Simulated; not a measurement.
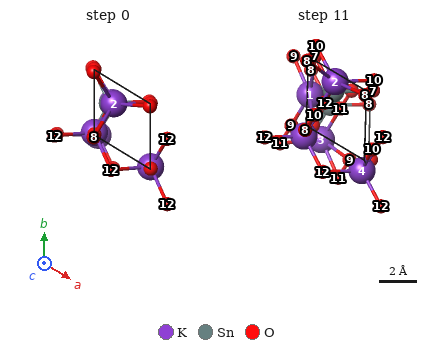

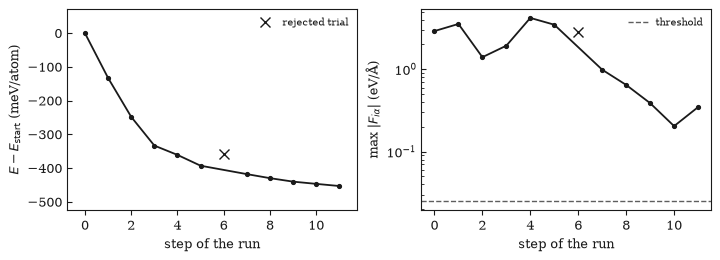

First and last geometry of a relaxation of a crystal of K2SnO3 (a generated structure, set up in P1) (coarse preliminary run), with the history of the run. Style: ball-and-stick. Shown: the cell of the calculation, along the c axis.

Level of theory: DFT PBE, scalar-relativistic, plane waves, PAW. (plane-wave cutoff 420 eV; k-point mesh 6 × 6 × 1; occupations gaussian; smearing width 0.2 eV; no spin polarisation; cell and atoms relaxed; force threshold 0.025 eV/Å; at most 60 steps)

> What do the curves and the structures tell?

The run was cut off at its time limit before it had confirmed the relaxation, so the last structure need not be the relaxed one. The energy falls by 453 meV per atom in 10 accepted moves (11 points after the start). The largest force component goes from 2.9 to 0.35 eV/Å. The pressure goes from 0.92 to −0.15 GPa. The line search rejected the trial step at point 6 of the run, counted from 0. The largest move relative to the cell is that of a K atom, 1.15 Å in a general direction near [−3 −1 0]. Largest moves by element: K 1.15 Å, O 0.95 Å, Sn 0.54 Å. The drawn cell changes as follows: a 3.623 → 3.712 Å (+2.5 %), b 3.592 → 3.807 Å (+6.0 %), c 21.880 → 21.152 Å (−3.3 %), α 88.9° → 86.5°, β 89.5° → 91.8°, γ 121.3° → 118.9°; the volume changes by +7.4 %. Near-neighbour distances that change, for instance: K–O 4.380 → 2.766 Å, K–O 4.017 → 2.721 Å, K–O 3.137 → 4.379 Å, K–K 4.699 → 3.538 Å. New bonds form, among them: K–O (4.02 → 2.72 Å), K–O (4.38 → 2.77 Å). Bonds break, among them: K–O (3.14 → 4.38 Å). Bond angles that change, for instance: K–O–K 130.8° → 83.4°, K–O–K 126.0° → 83.9°, K–O–K 131.9° → 99.4°. The space group stays P1 (No. 1). Cost: 9.6 min on 1 thread of Intel(R) Xeon(R) Processor @ 2.70GHz (shared host), peak memory 0.6 GiB.

Limits of the set-up: layers or molecules are held without a dispersion correction, so any spacing between them is unreliable.
